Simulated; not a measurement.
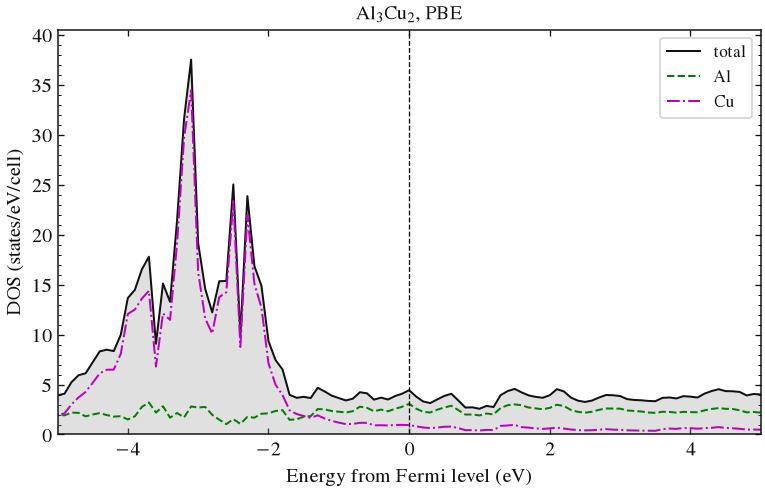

Density of states. Energies are counted from the Fermi level. The partial curves are projected on Löwdin-orthogonalised atomic shells.

Input of the run:

```
crystal:
  lattice:
    - [2.7775891178, 0.0, 0.0]
    - [-1.3887945589, 2.4054627373, 0.0]
    - [0.0, 0.0, 21.7748531082]
  atoms:
    - { symbol: Al, position: [0.3333333333, 0.6666666667, 0.75] }
    - { symbol: Al, position: [0.3333333333, 0.6666666667, 0.1392064813] }
    - { symbol: Al, position: [0.3333333333, 0.6666666667, 0.3607935187] }
    - { symbol: Al, position: [0.6666666667, 0.3333333333, 0.8607935187] }
    - { symbol: Al, position: [0.6666666667, 0.3333333333, 0.25] }
    - { symbol: Al, position: [0.6666666667, 0.3333333333, 0.6392064813] }
    - { symbol: Cu, position: [0.3333333333, 0.6666666667, 0.9538526036] }
    - { symbol: Cu, position: [0.3333333333, 0.6666666667, 0.5461473964] }
    - { symbol: Cu, position: [0.6666666667, 0.3333333333, 0.0461473964] }
    - { symbol: Cu, position: [0.6666666667, 0.3333333333, 0.4538526036] }
basis:
  ecutwfc: 420
kpoints:
  mp_grid: { grid: [18, 18, 2] }
  band_path:
    path:
      - [[0.0, 0.0, 0.0], [0.5, 0.0, 0.0], [0.33333333, 0.33333333, 0.0], [0.0, 0.0, 0.0], [0.0, 0.0, 0.5], [0.5, 0.0, 0.5], [0.33333333, 0.33333333, 0.5], [0.0, 0.0, 0.5]]
      - [[0.5, 0.0, 0.5], [0.5, 0.0, 0.0]]
      - [[0.33333333, 0.33333333, 0.5], [0.33333333, 0.33333333, 0.0]]
    npoints: 14
hamiltonian:
  xc: pbe
scf:
  occupations: { method: gaussian, width: 0.1 }
  n_extra_bands: 25
output:
  forces: true
  stress: true
  eigenvalues: true
  populations: true
  dos: { projected: true, de: 0.02, nscf_kmesh: { grid: [22, 22, 3] } }
  bader: true
  write_density: true
  write_potential: true
  elf: true
  volumetric_format: npy
```

Launched with:
```bash
dft run input.yaml --threads 1 --pin off --max-ram 2560MiB --backend cpu --events-out ev --progress --plain --runs-dir out
```

What is the density of states at the Fermi level?

It is a metal. The density of states at the Fermi level is about 3.9 per eV and cell (mean within 0.25 eV), or 0.39 per atom.

What carries the states at the Fermi level?

By projected weight, the states within 0.3 eV of the Fermi level are Al (75 %) and Cu (25 %).

Where is the tallest peak in the window, and which states make it?

The tallest peak in the window is at −3.1 eV; by projected weight it is Cu almost alone.

The structure is an invented one, so it need not be a known or stable phase.

The PBE single point behind this (10 atoms in its input) needed 3.6 min (wall time) on one thread of Arm Neoverse V2, with a peak memory of 1 GiB. The host was shared, so the time is rough. The program was a development build.
